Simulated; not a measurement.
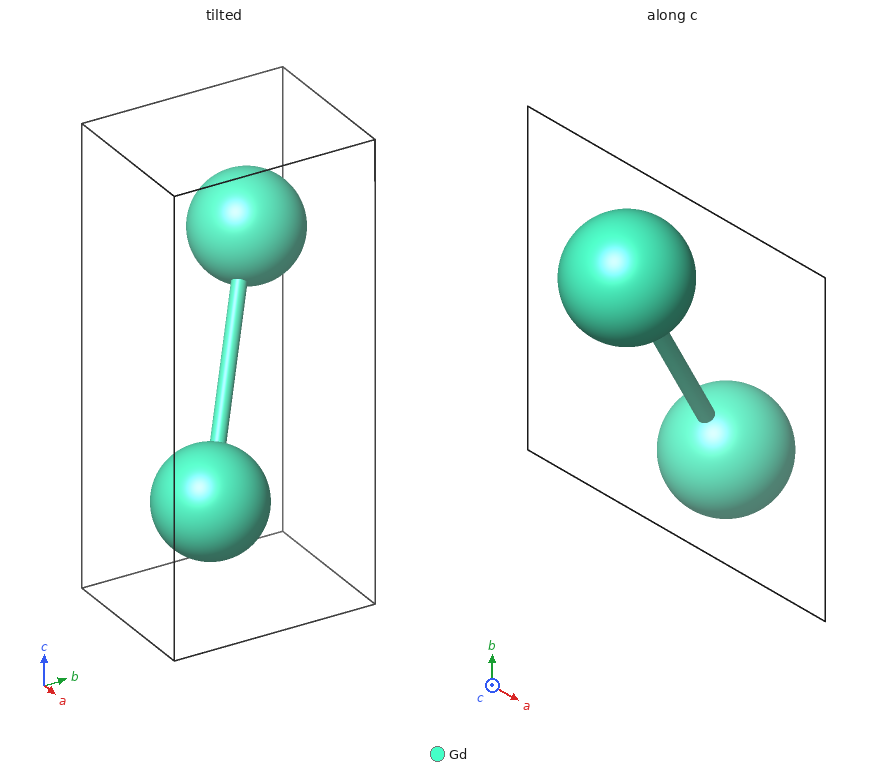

Structure drawing (ball-and-stick), viewed slightly off an axis and along the c axis. Atoms at the boundary of the conventional unit cell (the box) are drawn once for each face, edge or corner they touch. Cell: a = 3.62 Å, b = 3.62 Å, c = 5.80 Å, α = 90.00°, β = 90.00°, γ = 120.00°.

Its origin is the standard structure of this element. Earlier steps of the study may have refined or changed the cell and positions. It was run through an electronic-structure code as a DFT input.

Q: What structure is drawn here?

A: The element is gadolinium. The lattice is primitive hexagonal and the space group P6_3/mmc (No. 194). Prototype: hexagonal close-packed (Mg type). The cell holds two atoms. Gd sits among twelve Gd in an anticuboctahedral arrangement at about 3.6 Å. The bonds build a three-dimensional framework.

Results below were computed with DFT PBE, scalar-relativistic, plane waves, PAW; the settings were a cutoff energy of 420 eV, the zone sampled with 14×14×8 points, Gaussian smearing of 0.05 eV, collinear spins.

Q: Which atoms carry magnetic moments in this run, and how do they order?

A: The state reached is antiferromagnetic. Sizes: Gd 7.3 μB; net moment 0.0 μB in the run's cell of 2 atoms.

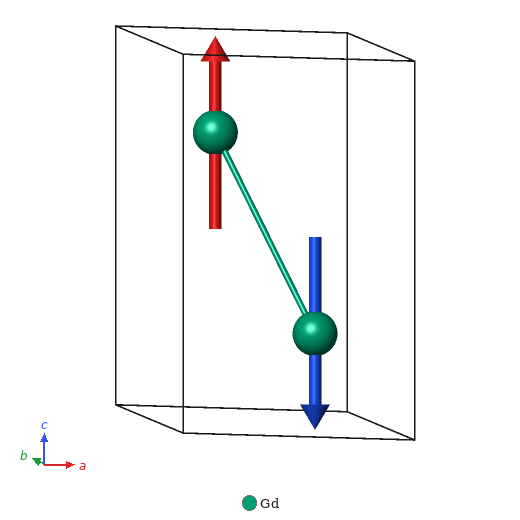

Site moments above 0.25 μB as arrows, small induced ones on non-metal atoms left out (red along the largest or up, blue against, purple across). The run's cell of 2 atoms is drawn.

Q: Is the electronic structure metallic or gapped?

A: No gap: in this calculation bands cross the Fermi level.

Q: Can this geometry be taken as optimised?

A: Yes. All forces vanish to within 0.01 eV/Å. The pressure is 0.0 GPa, close to zero.

Cost: a run of the calculation behind this (2 atoms in its input, 2 SCF iterations) needed 64 s of wall time on 2 threads (processor not recorded). The program was a development build.
